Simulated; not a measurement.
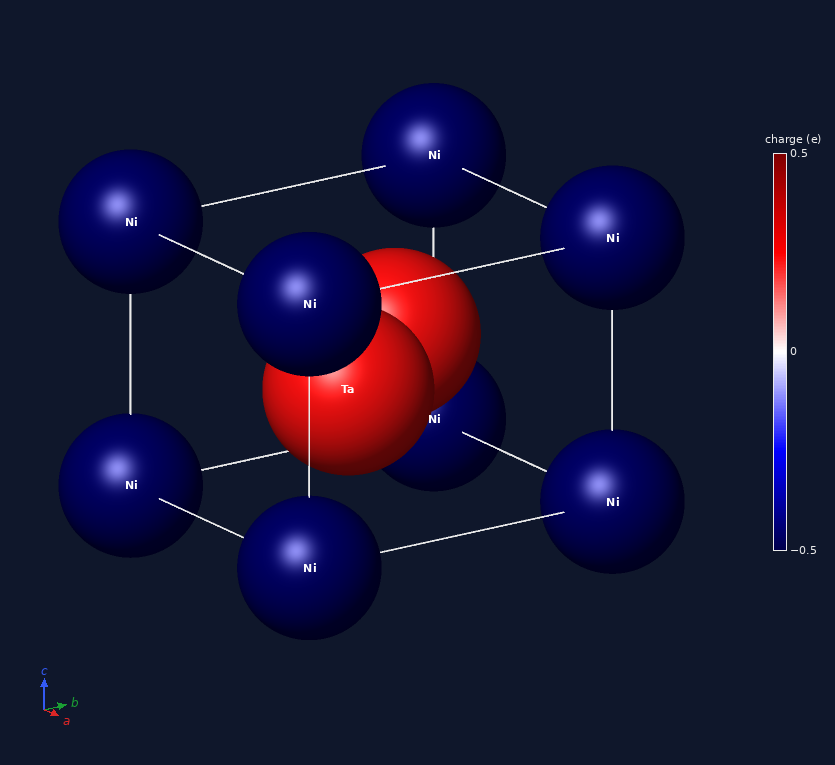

Drawn in the spheres-only manner and seen slightly off an axis. Atoms at the boundary of the simulation cell (the box) are drawn once for each face, edge or corner they touch. The atoms of this Ta₂Ni cell are coloured by their Bader charge.

Results below were computed with DFT PBE, scalar-relativistic, plane waves, PAW; the settings were E_cut = 420 eV, Brillouin-zone sampling on a 12×12×18 mesh, Gaussian smearing of 0.1 eV, no spin polarisation (a spin-restricted run, not always the ground state).

Q: Which way does the charge move?

A: Most positive: Ta; most negative: Ni. Charges: about Ta +0.2 e; Ni -0.5 e.

The model was built from a random cell made by a generator, so it need not be a real form of the compound. Earlier steps of the study may have refined or changed the cell and positions. A calculation with the program used it as input.

The PBE single point behind this (3 atoms in its input) took 78 s (wall time) on one thread of Intel Xeon Platinum 8488C (Sapphire Rapids), with a peak memory of 0.99 GiB. The host was shared, so the time is rough. The program was a development build.
